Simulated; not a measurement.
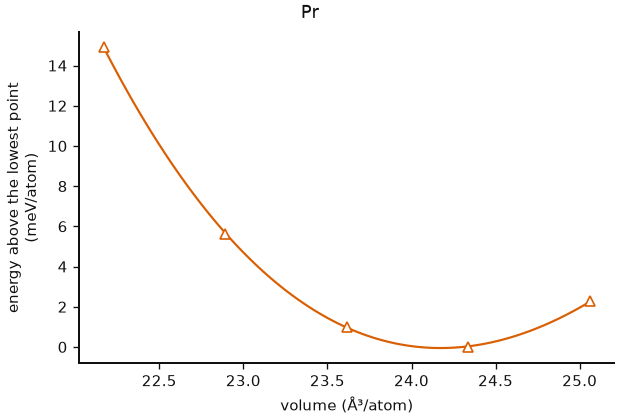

Method: equation of state of a cubic crystal from periodic Kohn-Sham density functional theory without spin, third-order Birch-Murnaghan fit to the free energies; pressure of the converged LAPW basis (development build). Level: r2SCAN.

structure type fcc; atoms in cell 1; space group number 225; lattice centring face-centred primitive; k mesh 13×13×13; occupation method Fermi–Dirac; occupation width 0.1 eV; datasets all-electron LAPW; density tolerance 1e−09 eV; bands 25; nucleus point; search for lower states default.

Caption: Energy above the lowest point against volume for Pr, space group Fm-3m (No. 225) (one of a set of cubic test structures, which need not be the stable phase).

A third-order Birch–Murnaghan fit gives V0 = 24.17 Å³/atom, B0 = 24.3 GPa and B′ = 5.0. The energy above the lowest point is 14.9 meV/atom at volume 22.17 Å³/atom and 2.3 meV/atom at 25.06 Å³/atom; the lowest computed point is at volume 24.34 Å³/atom (0.0 meV/atom).

Keep in mind: cubic model structure, not the ambient form; open f shell treated without spin; open f shell, state may not be the lowest.
